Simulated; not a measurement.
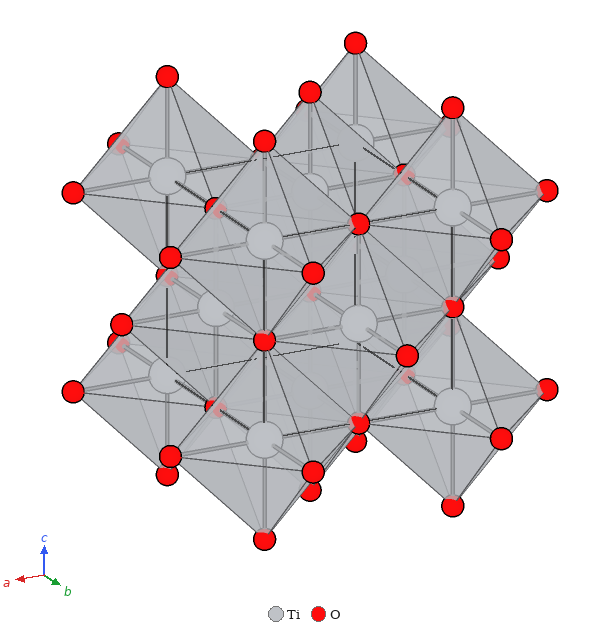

Shown here is a polyhedral view of the crystal, taken from a general direction. Atoms at the boundary of the conventional unit cell (the box) are drawn once for each face, edge or corner they touch. Some neighbours outside the box are added.

TiO, space group Fm-3m (No. 225), a = 4.55 Å, b = 4.55 Å, c = 4.55 Å, α = 90.00°, β = 90.00°, γ = 90.00°.

Calculation details: unnamed code, DFT, PAW plane waves, r2SCAN; plane-wave cutoff 500 eV, k-points about 0.33 Å⁻¹ apart, Fermi-Dirac smearing of 0.033 eV, collinear spins. The state is antiferromagnetic, in a cell of 4 atoms.

Does it come out as a metal, or with a gap?

Answer. No gap: in this calculation bands cross the Fermi level.

Which way would the volume go on relaxing?

Answer. The computed pressure is -23.7 GPa (stretched: it would shrink).

The picture shows a generated cell, made by putting these elements into a known structure type (the compound may or may not exist in this form); the geometry isn't optimised. The program was used for an electronic-structure calculation on it.

At this level of theory the cell isn't at rest (stretched, at -24 GPa), so its distances can differ from those at equilibrium, the more so the softer the solid, and its magnetic state may change on relaxation.

Run time: the run behind this (4 atoms in its input) took 3.3 min of wall time on one thread (processor not recorded). The program was a development build.
